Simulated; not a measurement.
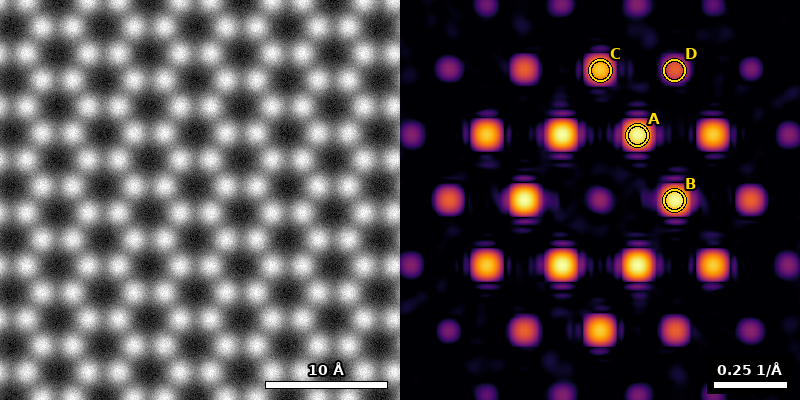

iDPC-like image of Ba (P6_3/mmc, No. 194) along [001]. Simulated as the projected potential of neutral atoms (B = 0.8 Å²) blurred by a 1.30 Å probe, the thin-sample limit of integrated differential phase contrast. The display is stretched by a gamma of 0.65; percentages refer to the linear signal. Shot noise was added. Model: the end point of a relaxation at fixed volume with DFT HSE06, scalar-relativistic, plane waves, PAW; the starting structure was generated, so it need not be a known form of this composition.

The right panel is the modulus of the image's Fourier transform on a logarithmic scale.

a = 4.437 Å, b = 4.437 Å, c = 7.450 Å, α = 90.00°, β = 90.00°, γ = 120.00°

Question: Index the marked spots and give their plane spacings (the zone axis points at the viewer; indices equivalent by symmetry, or all signs reversed, are as good).

Answer: A: (100), d = 3.84 Å; B: (1 -1 0), d = 3.84 Å; C: (110), d = 2.22 Å; D: (200), d = 1.92 Å. A and B enclose 60°, and every spot obeys the zone law hu + kv + lw = 0 for [001].

Timing: the HSE06 fixed-volume relaxation behind this (2 atoms in its input) took 2.2 min on 4 threads of AMD EPYC 9R45 (Zen 5). Launch command: `dft run input.yaml --threads 4 --pin off --max-ram 8192MiB --backend cpu --events-out ev --progress --plain --runs-dir out`. The host was shared, and the program was a development build.
